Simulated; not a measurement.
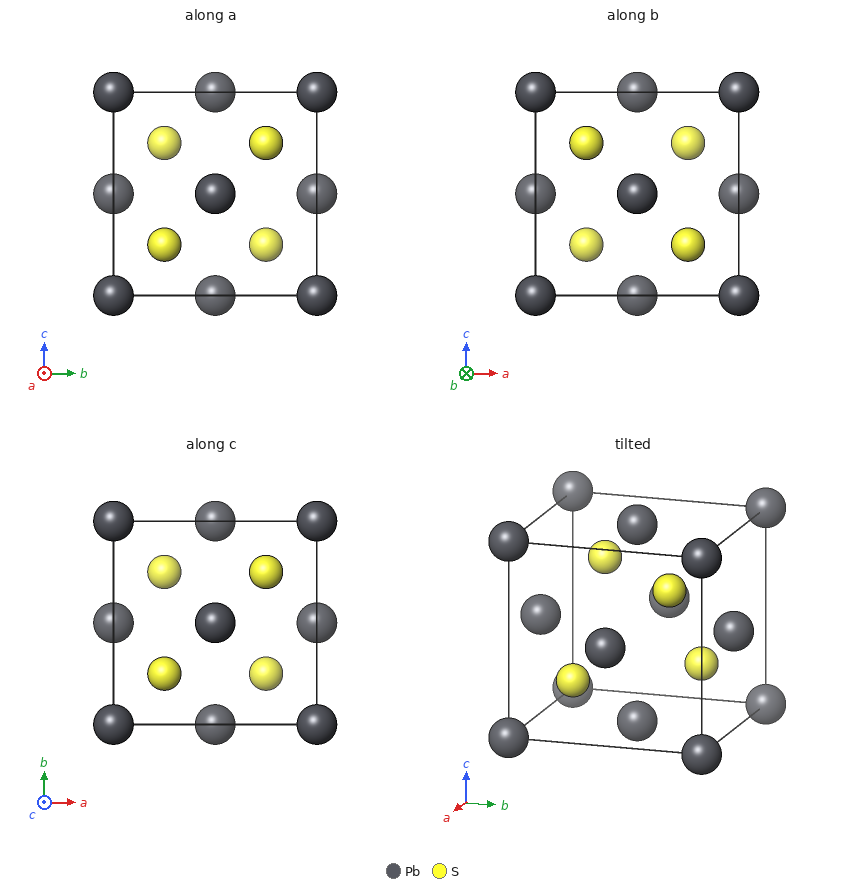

This spheres-only model is shown along the a axis, along the b axis, along the c axis and slightly off an axis. The conventional unit cell is outlined; an atom on or near a face, edge or corner is repeated at each equivalent position.

Lattice parameters: a = 6.6994 Å, b = 6.6994 Å, c = 6.6994 Å, α = 90.000°, β = 90.000°, γ = 90.000°.

**Express the structure as a CIF in P1 with every atom of the cell.**

```cif
data_structure
_symmetry_space_group_name_H-M 'P 1'
_symmetry_Int_Tables_number 1
_cell_length_a 6.6994
_cell_length_b 6.6994
_cell_length_c 6.6994
_cell_angle_alpha 90.000
_cell_angle_beta 90.000
_cell_angle_gamma 90.000
_cell_volume 300.68
loop_
_atom_site_label
_atom_site_type_symbol
_atom_site_fract_x
_atom_site_fract_y
_atom_site_fract_z
_atom_site_occupancy
Pb1 Pb 0.0000 0.0000 0.0000 1
S1 S 0.2500 0.2500 0.7500 1
Pb2 Pb 0.0000 0.5000 0.5000 1
S2 S 0.2500 0.7500 0.2500 1
Pb3 Pb 0.5000 0.0000 0.5000 1
S3 S 0.7500 0.2500 0.2500 1
Pb4 Pb 0.5000 0.5000 0.0000 1
S4 S 0.7500 0.7500 0.7500 1
```

Origin of the cell: a structure type filled with these elements by a generator (whether the compound takes this form wasn't checked). The cell was then strained or its atoms displaced on purpose. It was the input of a calculation with the program.

The run behind this (2 atoms in its input) took 7.7 s of wall time on one thread (processor not recorded). The program was a development build.
